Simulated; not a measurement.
## Molecular dynamics of CH2O (part 3 of 3)

CH2O (disordered cell, 32 atoms in the cell); DFT PBE-D3(BJ), scalar-relativistic, plane waves, PAW, no spin polarisation; cutoff 420 eV, 1×1×1 k-mesh, Fermi–Dirac smearing of 0.002 eV. One setting was made poor on purpose. It belongs to a series of runs on one base structure; here: dynamics from the last frame of the run before.

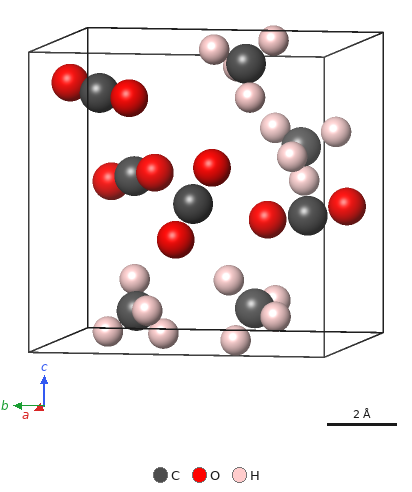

Figure 1. The geometry at step 143 of the log (spheres-only view of the cell of the calculation, seen at an oblique angle).

**Trajectory as extended XYZ, continued**
```
32
Lattice="8.7538 0.0000 0.0000 0.0000 8.7538 0.0000 0.0000 0.0000 8.7538" Properties=species:S:1:pos:R:3:forces:R:3 step=86 time_fs=43.0 energy=-6801.59082 temperature=368.5
C     4.6989    6.5583    4.7846    2.8033   0.0643   0.6521
O     3.5884    6.1588    4.8321    1.2497   0.6788  -0.2487
O     5.8722    6.8732    4.8353   -3.7470  -0.7033  -0.4106
C     2.9748    1.7646    3.7754   -0.7578  -0.7002  -0.5362
O     2.7444    0.6260    3.9264    0.3444  -0.0872   0.3978
O     3.0997    2.8917    3.5212    0.5305   0.7172   0.1108
C     2.4718    7.8546    7.1582   -4.5538  -3.4953  -3.4221
O     1.5955    7.2386    6.6161    1.3291   1.2649   1.6502
O     3.4006    8.3928    7.5135    3.2122   2.1978   1.8703
C     1.3982    5.2593    3.6261   -1.5471  -0.8365   1.8673
O     1.0533    4.6941    4.5920    0.3821  -0.2437   0.1000
O     1.5645    5.8655    2.6653    0.8833   1.0630  -2.0314
C     5.3673    6.0170    1.2008    0.2728   2.0114  -2.0048
H     5.7985    5.6064    0.3001    0.2621  -0.7476  -0.6544
H     5.8214    5.4607    1.9904   -0.0755  -0.2548   0.9988
H     4.2514    5.8766    1.0156    1.2356   0.7190   0.8383
H     5.8886    7.0800    1.0796   -1.7643  -1.6051   0.8434
C     6.7783    2.5449    1.2035   -0.4231  -0.0683  -0.5643
H     7.2772    1.8744    1.9347   -0.2178   0.8351  -0.0810
H     6.3983    3.5469    1.4729    0.0710  -0.6863   0.7774
H     5.9771    1.9803    0.7147   -0.3207  -0.0656   0.2422
H     7.4123    2.7883    0.3663    0.9348  -0.1486  -0.3787
C     2.3767    3.7046    8.0843    1.0804   0.3822   1.2061
H     3.4343    3.4671    8.5269   -1.9705   0.1112  -0.3940
H     1.5790    2.9472    8.3031    0.9771   0.0401  -0.7293
H     2.5780    4.0152    7.0468   -0.5892  -0.5112  -0.0067
H     1.9558    4.5923    8.5996    0.5000  -0.0245  -0.0711
C     8.1314    0.7371    6.1122    0.2476   2.4172  -0.5076
H     8.6621    1.4965    6.7526   -0.4323  -0.8712  -0.0399
H     7.0587    1.0419    6.0504    0.6808  -0.4480  -0.0979
H     8.3122   -0.2713    6.3634   -0.1264  -1.1668   0.8912
H     8.6572    0.8458    5.1509   -0.4714   0.1619  -0.2674
32
Lattice="8.7538 0.0000 0.0000 0.0000 8.7538 0.0000 0.0000 0.0000 8.7538" Properties=species:S:1:pos:R:3:forces:R:3 step=100 time_fs=50.0 energy=-6802.12436 temperature=500.8
C     4.7230    6.4944    4.8165   -2.5072  -0.4812   0.0218
O     3.6010    6.1546    4.8288    0.2168  -0.1711   0.0658
O     5.7993    6.8793    4.8155    2.5969   0.7240  -0.0387
C     2.9405    1.7489    3.8084   -0.2971   0.2918  -1.6285
O     2.7277    0.6008    3.8888    0.1639  -0.1085   0.8202
O     3.0979    2.8701    3.4917    0.2242  -0.2486   0.7935
C     2.4540    7.8458    7.1021    4.3174   2.3932   1.5460
O     1.5820    7.2240    6.6705   -0.8708  -0.4311  -0.1377
O     3.4300    8.4649    7.5175   -3.4524  -2.0021  -1.3382
C     1.3876    5.2727    3.6758   -0.5156   1.0186  -1.2252
O     1.0748    4.7184    4.6788    0.6032   0.7370  -1.6251
O     1.6008    5.8783    2.6510   -0.3690  -1.7926   2.7503
C     5.4460    6.0520    1.1266    2.1713  -1.5412  -0.8461
H     5.8559    5.4132    0.2466   -0.5082   1.0541   1.4550
H     5.7960    5.6634    2.0971    0.0280  -0.0731  -0.3153
H     4.4091    6.0350    1.1038   -2.2667  -0.2401  -0.0463
H     5.7384    7.0754    1.0470    0.5248   0.8741  -0.2599
C     6.7872    2.5194    1.1730   -0.3444   1.5316   1.5995
H     7.3428    1.9695    1.8974    0.5170  -1.1204   0.6285
H     6.4846    3.4102    1.8202    0.1481  -0.6603  -1.2200
H     5.9046    1.9660    0.8733   -0.0895  -0.0940  -0.4067
H     7.5088    2.7883    0.4129   -0.2035   0.2598  -0.5945
C     2.3459    3.6947    8.0599    0.8380   0.3404  -0.4416
H     3.3508    3.4858    8.4354    0.2601  -0.1685  -0.1759
H     1.7296    2.8499    8.3153   -0.5837  -0.2968   0.2210
H     2.3665    3.8286    6.9611   -0.0072   0.0275   0.4215
H     2.0628    4.6189    8.5608   -0.5029   0.0933  -0.0033
C     8.1284    0.7762    6.1033   -1.7767  -2.1952  -1.4416
H     8.6205    1.4221    6.7825    0.4645   0.8678   0.6183
H     7.0398    1.0212    5.8981    0.9934  -0.0774   0.7272
H     8.2027   -0.3060    6.4273   -0.2661   1.1053   0.0149
H     8.5486    0.7487    5.0917    0.4935   0.3839   0.0610
32
Lattice="8.7538 0.0000 0.0000 0.0000 8.7538 0.0000 0.0000 0.0000 8.7538" Properties=species:S:1:pos:R:3:forces:R:3 step=114 time_fs=57.0 energy=-6801.91347 temperature=448.3
C     4.7054    6.4274    4.8501    2.9882   2.0464  -0.5175
O     3.6065    6.1415    4.8275   -3.2702  -1.5432   0.3027
O     5.7740    6.8987    4.7937    0.6332  -0.4178   0.2628
C     2.8939    1.7334    3.7832    0.1860  -0.4307  -1.3665
O     2.7162    0.5746    3.8738   -0.0459   0.4201   0.6952
O     3.1029    2.8474    3.4828   -0.0610  -0.0368   0.6652
C     2.5203    7.8764    7.0687   -3.6549  -2.4078  -0.6050
O     1.5689    7.2151    6.7345    2.4960   1.6822   0.5988
O     3.3954    8.5009    7.4972    1.1083   0.7264   0.0883
C     1.3532    5.3098    3.7023    0.0950  -0.2506   0.4892
O     1.1129    4.7624    4.7215   -0.0751   0.4894  -1.1074
O     1.6300    5.8523    2.6953   -0.3392  -0.3160   0.5049
C     5.5292    6.0801    1.0500   -2.8411   0.9658   3.2784
H     5.8830    5.3439    0.3750    0.3492  -0.3860  -0.8568
H     5.7828    5.8478    2.1250    0.3972  -0.0746  -0.9512
H     4.3826    6.1323    1.1849    1.1935  -0.6727  -0.7923
H     5.7151    7.1414    0.9426    0.8707   0.1944  -0.7020
C     6.8041    2.5056    1.1899    1.6461  -1.9350  -0.6633
H     7.4350    1.8352    1.8629   -0.5784   0.2766  -0.9741
H     6.5452    3.2607    1.8703   -0.4673   1.7230   0.6072
H     5.8733    1.9587    0.9068    0.7167   0.2916  -0.1923
H     7.4799    2.8475    0.3161   -1.3052  -0.3912   1.2259
C     2.3320    3.6858    8.0327   -1.0484  -0.7915   0.0085
H     3.3375    3.4487    8.2952    1.1659   0.1083  -0.0446
H     1.7762    2.7879    8.3588   -0.2986   0.4707   0.4705
H     2.1461    3.6680    6.9629    0.3437   0.4685  -0.3934
H     2.0125    4.6266    8.4967   -0.1539  -0.2663  -0.0163
C     8.1069    0.7801    6.0640    1.1494  -0.1768   1.0453
H     8.5907    1.4475    6.8118   -0.0921  -0.0250  -0.6241
H     7.1022    1.0588    5.9596   -1.6695   0.9059  -0.3558
H     8.0188   -0.1813    6.5852    0.5184  -0.3296  -0.5501
H     8.6011    0.7912    5.0783    0.0432  -0.3177   0.4698
32
Lattice="8.7538 0.0000 0.0000 0.0000 8.7538 0.0000 0.0000 0.0000 8.7538" Properties=species:S:1:pos:R:3:forces:R:3 step=129 time_fs=64.5 energy=-6801.60323 temperature=371.6
C     4.7262    6.4156    4.8636   -3.1644   0.4419  -0.8470
O     3.5572    6.0920    4.8367    3.7407   0.4383   0.5693
O     5.7841    6.9128    4.7783   -0.1224  -0.7449   0.3750
C     2.8521    1.7002    3.7011    0.7713   0.3148  -0.2633
O     2.7014    0.5564    3.8788   -0.3968  -0.3169   0.1947
O     3.1071    2.8243    3.4933   -0.3227  -0.0357   0.0759
C     2.5092    7.8563    7.0361    4.0761   3.6156   2.6986
O     1.6003    7.2351    6.8094   -3.7660  -2.8809  -1.5995
O     3.3730    8.5494    7.4691   -0.3746  -0.7196  -1.0472
C     1.3194    5.3418    3.7481    1.1188   0.5052  -1.5695
O     1.1481    4.8195    4.7431   -1.3869  -1.5737   3.1042
O     1.6540    5.8177    2.7498   -0.1402   0.9449  -1.7118
C     5.5608    6.1357    1.0385   -0.1776   1.9582  -1.9196
H     5.9465    5.3721    0.3951    0.4552  -0.7760  -0.5857
H     6.0055    5.9670    2.0002   -0.0348   0.1208   0.8115
H     4.4361    5.9904    0.9763    1.1475   0.7137   0.3965
H     6.0039    7.1495    0.5462   -1.4241  -1.9941   1.2860
C     6.8432    2.4688    1.2333   -0.9102  -0.0028  -0.2866
H     7.4594    1.6464    1.6130    0.2250   0.5979   0.3946
H     6.5617    3.3539    1.8306    0.2284  -0.7729   0.5156
H     5.9542    1.9929    0.8276   -0.7084  -0.1734   0.3284
H     7.2151    2.9003    0.3349    1.1793   0.3148  -0.9454
C     2.3057    3.6428    8.0003    0.8169  -0.1086   0.1745
H     3.4777    3.5239    8.0471   -2.2252   0.2438   0.3661
H     1.7243    2.8791    8.5918    0.8416   0.1184  -0.8090
H     2.0458    3.6690    6.9239   -0.1310  -0.3182   0.4318
H     1.9111    4.5831    8.4309    0.7084   0.0592  -0.1321
C     8.0683    0.7850    6.0512    0.0510   2.6610   0.5364
H     8.5950    1.5521    6.7004   -0.2492  -0.9366  -0.2336
H     7.0564    1.2716    5.9360    0.7908  -0.8018  -0.4656
H     8.0152   -0.1616    6.5325   -0.1530  -0.8509   0.5353
H     8.6987    0.7225    5.1606   -0.4634  -0.0416  -0.3785
32
Lattice="8.7538 0.0000 0.0000 0.0000 8.7538 0.0000 0.0000 0.0000 8.7538" Properties=species:S:1:pos:R:3:forces:R:3 step=143 time_fs=71.5 energy=-6801.99541 temperature=469.0
C     4.6829    6.4399    4.8436    2.0714   1.2555  -0.5228
O     3.5856    6.0493    4.8608    0.0455  -0.2212   0.3184
O     5.7799    6.8998    4.7756   -1.6360  -0.9039   0.2718
C     2.8404    1.6687    3.6155    0.6320  -0.2071   1.1449
O     2.6773    0.5363    3.8894   -0.2635   0.3168  -0.5803
O     3.1027    2.8050    3.5041   -0.3189  -0.1457  -0.5531
C     2.5422    7.8953    7.0694   -4.8975  -2.9317  -0.3867
O     1.5765    7.2088    6.8487    2.4476   1.4208   0.1063
O     3.3707    8.5969    7.4275    2.3812   1.5495   0.3551
C     1.3222    5.3688    3.7720    0.7302  -1.2680   1.6166
O     1.1468    4.8432    4.8223   -0.5946   0.7952  -1.4666
O     1.6725    5.8136    2.7507   -0.5680   0.3334  -0.3295
C     5.6087    6.1891    0.9920    3.2978  -3.2048  -0.7041
H     6.0633    5.3030    0.3845   -0.7427   0.8939   1.0271
H     6.1154    6.1430    1.9600   -0.5050   0.1748   0.1713
H     4.5908    6.0751    0.9191   -2.5979  -0.0736   0.3956
H     5.9733    6.9643    0.4105    0.5075   2.2378  -0.9010
C     6.8548    2.4342    1.2312   -0.8458   1.9501  -0.1600
H     7.5578    1.6867    1.5352    0.3517  -0.5825   0.4831
H     6.6558    3.2453    2.0219    0.4111  -1.2060  -0.9333
H     5.8927    2.0127    0.9110    0.0645  -0.2135   0.2781
H     7.2539    2.9252    0.3222    0.0337   0.0172   0.3380
C     2.2745    3.6105    7.9697   -0.2970   1.2997  -0.4374
H     3.3376    3.6293    7.9784    1.2206  -0.5346  -0.1408
H     1.8707    2.8758    8.6240   -0.3603  -0.8307   0.5130
H     1.8897    3.5676    6.9529   -0.0496  -0.2737  -0.1348
H     2.0382    4.6013    8.3471   -0.5028   0.3203   0.2352
C     8.0422    0.8282    6.0594   -0.8651  -1.4411  -1.6430
H     8.6246    1.4770    6.6548    0.5224   0.9441   0.8897
H     7.0805    1.2838    5.6888    0.6231  -0.5098   0.8359
H     7.9762   -0.1942    6.5108   -0.4949   0.8726  -0.0132
H     8.6020    0.6255    5.1353    0.1995   0.1662  -0.0736
32
Lattice="8.7538 0.0000 0.0000 0.0000 8.7538 0.0000 0.0000 0.0000 8.7538" Properties=species:S:1:pos:R:3:forces:R:3 step=157 time_fs=78.5 energy=-6801.86769 temperature=437.1
C     4.6772    6.4981    4.8051   -2.4012  -1.6561   0.4089
O     3.6260    6.0024    4.8949   -0.5846   0.1387   0.0015
O     5.7492    6.8697    4.7791    3.4103   1.6585  -0.3142
C     2.8527    1.6350    3.5711    0.1848   0.1435   1.6555
O     2.6455    0.5209    3.8842   -0.0457   0.0762  -0.8273
O     3.0892    2.7815    3.5001   -0.0998  -0.2542  -0.8136
C     2.4842    7.8945    7.1182    2.9965   2.8504   1.0096
O     1.5857    7.1980    6.8829   -0.2201  -0.2737  -0.0391
O     3.4016    8.6597    7.3814   -2.8305  -2.5506  -0.9142
C     1.3594    5.3665    3.8205    0.7166  -0.0455  -0.7474
O     1.1258    4.8791    4.8788   -0.1003   0.8208  -1.8143
O     1.6722    5.8153    2.7505   -1.0199  -0.8947   2.3717
C     5.7020    6.1983    0.9081   -2.4875   2.6635   2.0784
H     6.0525    5.2647    0.5466    0.3638  -0.7877  -0.4867
H     6.0321    6.4130    1.9838    0.0705  -0.4088  -1.3359
H     4.5332    6.2313    1.0417    1.8132  -0.4747  -0.5033
H     5.9167    7.1190    0.3003    0.2094  -0.9758   0.2357
C     6.8551    2.4208    1.2159    1.6535  -1.3087  -0.7656
H     7.6319    1.6784    1.5619   -0.7369  -0.0998  -0.7781
H     6.8278    2.9612    2.1110   -0.3508   1.7804   1.2854
H     5.8593    1.9520    1.0962    0.5707   0.1654  -0.5679
H     7.3525    2.9898    0.3654   -1.1202  -0.5532   0.8214
C     2.2440    3.6089    7.9397    0.3794  -0.6174   0.5286
H     3.3396    3.5410    7.8687   -0.0430   0.0391  -0.4747
H     2.0031    2.7782    8.6476   -0.2431   0.7857  -0.0570
H     1.7402    3.3687    6.9915    0.2637   0.3526   0.0854
H     2.0295    4.6301    8.3112   -0.3444  -0.5888  -0.0410
C     8.0279    0.8516    6.0313    1.4271  -1.2061   0.6051
H     8.6341    1.4962    6.7128   -0.5831  -0.1519  -0.6314
H     7.1149    1.2282    5.6884   -1.5544   1.3677  -0.2240
H     7.7410   -0.0686    6.5755    0.4178   0.0975  -0.1743
H     8.5637    0.5917    5.1024    0.2884  -0.0924   0.4226
32
Lattice="8.7538 0.0000 0.0000 0.0000 8.7538 0.0000 0.0000 0.0000 8.7538" Properties=species:S:1:pos:R:3:forces:R:3 step=171 time_fs=85.5 energy=-6802.05665 temperature=483.9
C     4.6436    6.5173    4.7795    3.2221  -0.3564   0.7344
O     3.6400    5.9554    4.9293   -1.0565   0.2047  -0.1825
O     5.7789    6.8729    4.7750   -1.7186   0.2837  -0.4735
C     2.8726    1.6087    3.5871   -0.3309   0.4692   0.9625
O     2.6114    0.5044    3.8570    0.0874  -0.7082  -0.3615
O     3.0736    2.7527    3.4733    0.2766   0.2175  -0.5784
C     2.4804    7.9546    7.1876   -2.0761  -2.0969  -1.3552
O     1.6059    7.1919    6.9199    1.1450   1.2664   0.8770
O     3.3793    8.6730    7.3188    0.8825   0.8732   0.5383
C     1.4194    5.3569    3.8527   -0.7338  -0.0695   0.2886
O     1.0997    4.9359    4.8895   -0.1179  -0.3888   0.4459
O     1.6479    5.7978    2.8027    0.4227   0.3174  -0.9196
C     5.7523    6.2428    0.8641   -1.0158   2.2570  -1.2371
H     6.0770    5.2501    0.6235    0.5584  -0.3694  -0.4652
H     6.0994    6.5752    1.8095    0.9288   0.1538   1.1346
H     4.6694    6.2065    1.0342   -0.2309  -0.0301  -0.4011
H     5.9779    7.1290    0.1219   -0.2791  -1.9902   0.9653
C     6.8920    2.3908    1.2343   -0.0782  -0.4866   2.4728
H     7.5542    1.5280    1.3667    0.4234   0.2366  -0.0982
H     6.8960    3.0001    2.1968   -0.1509  -0.7330  -0.9781
H     5.9292    1.9272    1.0666   -0.6640   0.2295  -0.0954
H     7.1751    3.0233    0.4447    0.4870   0.7307  -1.3068
C     2.2308    3.5900    7.9201    1.0356  -1.4893  -0.3838
H     3.3327    3.4606    7.5670   -1.5796   0.7493   0.9317
H     2.0285    2.8611    8.7406    0.2345   0.2074  -0.4606
H     1.6488    3.2817    7.0383   -0.1761   0.1516   0.2030
H     1.8768    4.5533    8.2857    0.5020   0.3658  -0.2561
C     8.0092    0.8502    6.0003   -1.1722   2.4196   0.6688
H     8.5388    1.5816    6.6661    0.0426  -0.6752  -0.3935
H     7.0510    1.4457    5.7619    1.3243  -0.8501  -0.4891
H     7.6425    0.0460    6.6013    0.0697  -0.9436   0.4280
H     8.6429    0.5329    5.1734   -0.2618   0.0537  -0.2152
32
Lattice="8.7538 0.0000 0.0000 0.0000 8.7538 0.0000 0.0000 0.0000 8.7538" Properties=species:S:1:pos:R:3:forces:R:3 step=186 time_fs=93.0 energy=-6801.76728 temperature=412.2
C     4.6822    6.4993    4.7862   -1.3466  -2.1024   1.1171
O     3.6411    5.9216    4.9584    2.2107   1.7606  -0.5905
O     5.7831    6.8933    4.7557   -0.4295   0.4733  -0.4230
C     2.8779    1.5912    3.6448   -0.6918   0.3143  -0.3090
O     2.5793    0.4703    3.8165    0.4104   0.0676   0.1457
O     3.0655    2.7294    3.4263    0.3058  -0.4009   0.1938
C     2.4378    7.9713    7.2204    4.1781   2.8421  -0.5050
O     1.6397    7.2055    6.9808   -3.2701  -2.5016  -0.0860
O     3.3706    8.7042    7.2635   -0.9473  -0.3087   0.6239
C     1.4549    5.3453    3.8964   -0.8248   0.9729  -1.6658
O     1.0680    4.9845    4.9147   -0.3453  -1.1415   2.1601
O     1.6331    5.7878    2.8319    0.7521   0.0396  -0.6875
C     5.7799    6.3232    0.8292    2.9511  -3.4021   0.9256
H     6.2502    5.2781    0.5863   -0.8542   1.2678   0.6472
H     6.3652    6.6698    1.6980   -0.6990   0.1855  -0.0955
H     4.7515    6.1721    0.8891   -1.8940   0.0641   0.5814
H     6.0578    6.8043   -0.0347    0.4577   1.9093  -2.0545
C     6.9301    2.3418    1.2738   -1.5943   1.8730  -0.8798
H     7.5927    1.5107    1.1268    0.5718  -0.4008   0.5491
H     6.9129    2.9753    2.2090    0.4150  -1.0462  -0.7064
H     5.8974    2.0367    1.0254    0.0592  -0.3827   0.5957
H     7.0536    3.0361    0.4106    0.5635  -0.0729   0.4395
C     2.2133    3.5366    7.8919   -1.6972   1.2052  -0.3247
H     3.1717    3.6267    7.4852    1.7510  -0.3640  -0.6146
H     2.1134    2.9430    8.7596    0.2071  -0.9175   1.0173
H     1.4857    3.2490    7.1418   -0.0804  -0.3784  -0.3583
H     1.9234    4.5507    8.1475   -0.1670   0.4463   0.3026
C     7.9630    0.8837    5.9973   -0.6129  -0.5363  -0.4031
H     8.5655    1.5243    6.5887    0.8009   0.7673   0.8702
H     7.1779    1.5413    5.5507    0.1018  -0.8554   0.3793
H     7.6503    0.0159    6.6304   -0.3142   0.7348  -0.5450
H     8.6027    0.4964    5.2052    0.0324  -0.1121  -0.2999
32
Lattice="8.7538 0.0000 0.0000 0.0000 8.7538 0.0000 0.0000 0.0000 8.7538" Properties=species:S:1:pos:R:3:forces:R:3 step=200 time_fs=100.0 energy=-6802.00071 temperature=470.4
C     4.7105    6.4210    4.8313    2.4165   1.1395  -0.1457
O     3.6837    5.9286    4.9719   -1.8655  -0.9728   0.3149
O     5.7645    6.9237    4.7251   -0.1687  -0.0549  -0.0985
C     2.8551    1.5792    3.6887   -0.5283   0.0923  -1.4397
O     2.5614    0.4413    3.7818    0.4352   0.6614   0.6266
O     3.0674    2.7011    3.3876    0.1109  -0.7668   0.8504
C     2.4682    8.0183    7.2129   -2.7429  -3.3910  -1.2893
O     1.6156    7.1820    7.0469    1.7561   2.2412   0.8878
O     3.3642    8.7471    7.2324    0.9529   1.1906   0.4443
C     1.4433    5.3559    3.9134   -1.8612   0.1952   0.7875
O     1.0356    5.0043    4.9795    1.1153   0.2789  -1.9106
O     1.6430    5.7839    2.8299    0.3806  -0.5965   0.9511
C     5.8503    6.3478    0.7758   -1.0664   1.3292  -0.4298
H     6.2726    5.3725    0.6933    0.2123  -1.1402   0.2032
H     6.4066    6.8900    1.6193   -1.0241  -0.4487  -1.1277
H     4.6813    6.2580    0.9093    2.2062   0.3192  -0.0171
H     6.0766    6.7951   -0.2543   -0.3649  -0.0441   1.3756
C     6.9274    2.3204    1.2664    0.5796  -0.2982  -2.2067
H     7.7087    1.5239    1.1318   -0.9845   0.1731   0.0496
H     7.0812    2.7280    2.2212    0.2719   0.9103   1.4864
H     5.8683    1.9955    1.2036    0.6191  -0.1777  -0.2443
H     7.1678    3.0837    0.4588   -0.4692  -0.6226   0.9124
C     2.1706    3.5158    7.8625    0.7675   0.5201   0.6322
H     3.1826    3.6112    7.3960   -0.6595  -0.5966  -0.1611
H     2.3078    2.9051    8.8102   -0.3778   0.6856  -0.9328
H     1.3782    3.1085    7.1954    0.6600   0.1953   0.3091
H     1.9666    4.5937    8.0895   -0.3676  -0.8063   0.1794
C     7.9378    0.9214    5.9917    2.1583  -1.6432   0.3587
H     8.6704    1.5047    6.6105   -0.9775  -0.0879  -0.4697
H     7.2083    1.4231    5.4345   -1.3445   1.4666  -0.2938
H     7.4922    0.0956    6.5745    0.0968   0.3461  -0.0535
H     8.5275    0.4483    5.1752    0.0632  -0.0971   0.4510
```

**Summary**

```csv
quantity,value
outcome,finished
mean temperature over the second half,438 K
trajectory,"200 steps, 100 fs"
ensemble,nve
temperature in the input,400.0 K
time step,0.5 fs
electrons treated,96
potential energy (free energy of the electrons) (last step),−6802.0007 eV
Fermi energy (last step),−2.744 eV
largest force (length of the vector) (last step),4.548 eV/Å
wall time,10 min
peak memory,0.56 GiB
```

**Notes**

A deliberately poor setting: tiny smearing. The input asks for low accuracy. The k-point mesh may be coarse for a cell of this size, so the results may not be converged. So short a trajectory is not equilibrated.

Hardware used: one thread of Arm Neoverse V1. The host was shared with other jobs. The program was a development build.
